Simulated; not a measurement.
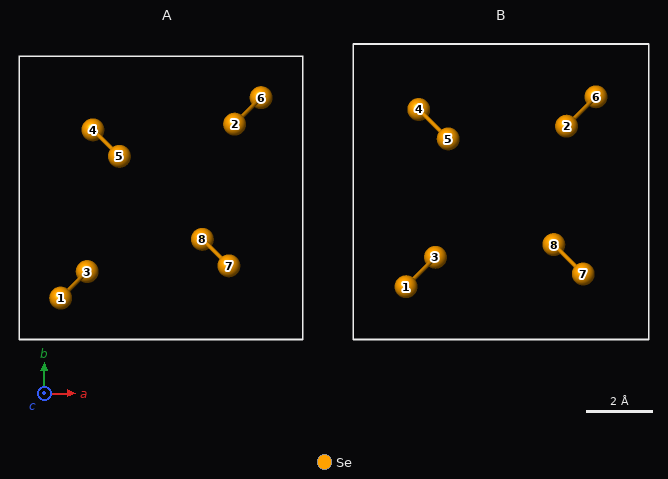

Two geometries of a crystal of Se (a generated structure, set up in P4_32_12), drawn at one scale. One is the start of a relaxation, the other its converged end. The picture is a ball-and-stick view of the cell of the calculation, seen along the c axis.

All numbers below come from an electronic-structure code, DFT PBE, scalar-relativistic, plane waves, PAW. (plane-wave cutoff 420 eV; k-point mesh 4 × 4 × 8; occupations gaussian; smearing width 0.01 eV; no spin polarisation; cell and atoms relaxed; force threshold 0.01 eV/Å; at most 80 steps)

Question: Which one is relaxed?

Answer: Structure B is the relaxed one. Over 9 accepted moves (10 points after the start) the energy falls by 0.216 eV per cell of the calculation. The largest force component goes from 0.38 to 0.00043 eV/Å. Pressure: 0.19 GPa at the start and 0.00 GPa at the end. At 1 point the geometry stayed and the basis and grid were re-selected for the new cell (energy shift of 0.4 meV per cell of the calculation at most each time). The largest moves relative to the cell, 0.49 Å, are those of Se2, Se3, Se4 and Se7. Se3 goes along [1 1 0]. The drawn cell changes as follows: a = b 8.684 → 9.058 Å (+4.3 %), c 4.187 → 4.045 Å (−3.4 %); the volume changes by +5.1 %. Bond angles that change, for instance: Se3–Se1–Se3 122.5° → 115.5°. The space group stays P4_32_12 (No. 96). The run took 17 min on 1 thread of Arm Neoverse V1, on a shared host, peak memory 0.82 GiB.
